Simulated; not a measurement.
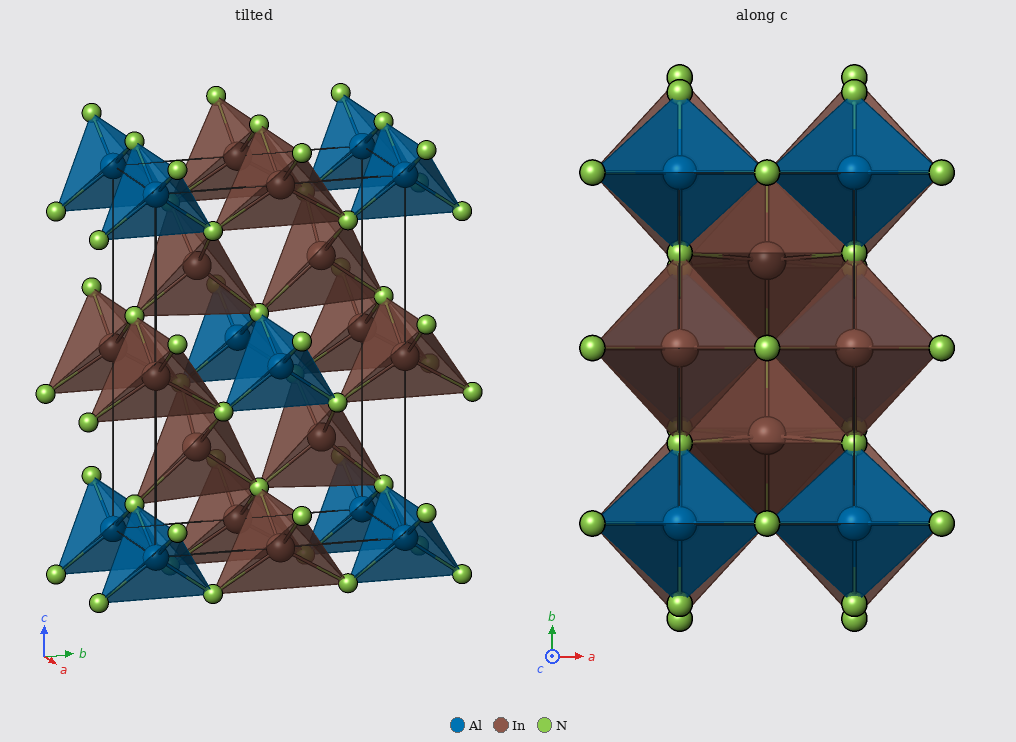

Crystal structure, polyhedral style, seen slightly off an axis and along the c axis. Atoms at the boundary of the conventional unit cell (the box) are drawn once for each face, edge or corner they touch. Some neighbours outside the box are added.

AlIn3N4, space group Amm2 (No. 38), a = 3.412 Å, b = 6.858 Å, c = 9.705 Å, α = 90.00°, β = 90.00°, γ = 90.00°. The initial geometry was a structure type filled with these elements by a generator (whether the compound takes this form wasn't checked). Earlier steps of the study, as a rule a relaxation of our own, may have changed the cell and positions, so they can lie some per cent off the listed ones. It went into a calculation with the program.

This one geometry was computed with an electronic-structure code (DFT, plane waves, PAW) at five levels of theory: HSE06, r2SCAN, PBE, PBE0 and PBE with spin-orbit coupling. It was relaxed beforehand with r2SCAN.

Which level gives the highest pressure at this volume, and what does that say about its equilibrium volume?

Highest: PBE (4.0 GPa) and PBE with spin-orbit coupling (4.0 GPa), which points to the largest equilibrium volume. Lowest, with the smallest volume: HSE06 (-1.2 GPa) and PBE0 (-1.4 GPa). Levels within 0.5 GPa of each other can't be told apart.

How does the band gap change with the level of theory?

PBE: a gap of 0.21 eV, direct; PBE with spin-orbit coupling: a gap of 0.22 eV, direct; r2SCAN: a gap of 0.53 eV, direct; HSE06: a gap of 1.21 eV, direct; PBE0: a gap of 1.86 eV, direct.

Collect the results in a table.

| level | cutoff (eV) | k-mesh of the run's cell | gap (eV) | pressure (GPa) |
| --- | --- | --- | --- | --- |
| HSE06 | 420 | 4×4×4 | 1.21 | -1.2 |
| r2SCAN | 500 | 8×6×6 | 0.53 | 0.0 |
| PBE | 420 | 8×6×6 | 0.21 | 4.0 |
| PBE0 | 420 | 4×4×4 | 1.86 | -1.4 |
| PBE with spin-orbit coupling | 420 | 8×6×6 | 0.22 | 4.0 |

Gaps are taken on the k-mesh, the band path or extra points of each run.

Run times: 5 timed runs behind this (inputs of 8 atoms) needed 15 s to 2.1 min of wall time each (median 65 s), on 4 threads of Arm Neoverse V1. Of these: PBE band structure, 15 s; r2SCAN single point, 30 s; PBE0 single point, 2 min; HSE06 single point, 2.1 min. Launch command: `dft run input.yaml --threads 4 --pin off --max-ram 6451MiB --backend cpu --events-out ev --progress --plain --runs-dir out`. This isn't a like-for-like benchmark. The hosts were shared, and the program was a development build.
